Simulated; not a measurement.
Consider HgSe.

The calculation's input:

```
crystal:
  lattice:
    - [0.0443281997, 3.1369932937, 3.1369932937]
    - [3.1369932937, 0.0443281997, 3.1369932937]
    - [3.1369932937, 3.1369932937, 0.0443281997]
  atoms:
    - { symbol: Hg, position: [0.0016245277, 0.0016245277, 0.0016245277] }
    - { symbol: Se, position: [0.2483754723, 0.2483754723, 0.2483754723] }
kpoints:
  mp_grid: { grid: [8, 8, 8] }
  band_path:
    path:
      - [0.0, 0.0, 0.0]
      - [-0.5, -0.5, 0.0]
      - [-0.375, -0.375, 0.25]
      - [-0.375, 0.0, 0.375]
      - [0.0, 0.0, 0.5]
      - [-0.5, -0.25, 0.25]
      - [-0.028646, -0.028646, -0.028646]
    npoints: 1
hamiltonian:
  xc: r2scan
scf:
  occupations: { method: fermi_dirac, width: 0.02 }
  n_extra_bands: 4
output:
  forces: true
  stress: true
  eigenvalues: true
  write_density: true
  write_potential: true
  elf: true
  volumetric_format: npy
```

Run with:

```sh
dft run input.yaml --threads 4 --pin off --max-ram 3686MiB --backend cpu --events-out ev --progress --plain --runs-dir out
```

Below, planes, directions and counts refer to the conventional cell (a = 4.37 Å, b = 4.37 Å, c = 10.94 Å, α = 90.00°, β = 90.00°, γ = 120.00°).

Space group R3m; started from the zincblende prototype, which need not be the ambient phase; changed on purpose from its base cell (shear 111 strain +2.1%).

These are results of an electronic-structure code, DFT, r2SCAN, plane waves, PAW, not measurements.

> What can the converged valence pseudo-density and electron localisation function tell about the bonding?

Hg–Se (2.70 Å): ρ at the midpoint is about 0.38 e/Å³; the ELF is about 0.35 at the midpoint and 0.20 at its lowest between the atoms.

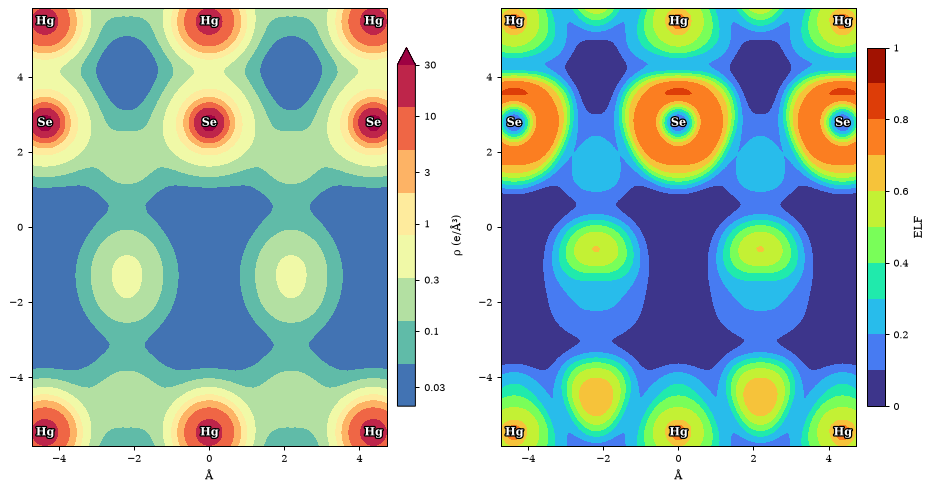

Computed valence pseudo-density and electron localisation function on the (100) plane of the conventional cell, in this order. 

Core electrons are frozen (PAW), and the valence fields are smoothed inside the atomic spheres.

Time and hardware: the r2SCAN single point behind this (2 atoms in its input) needed 12 s of wall time on 4 threads of Arm Neoverse N1, with a peak memory of 0.62 GiB. The host was shared, so the time is rough. The program was a development build.
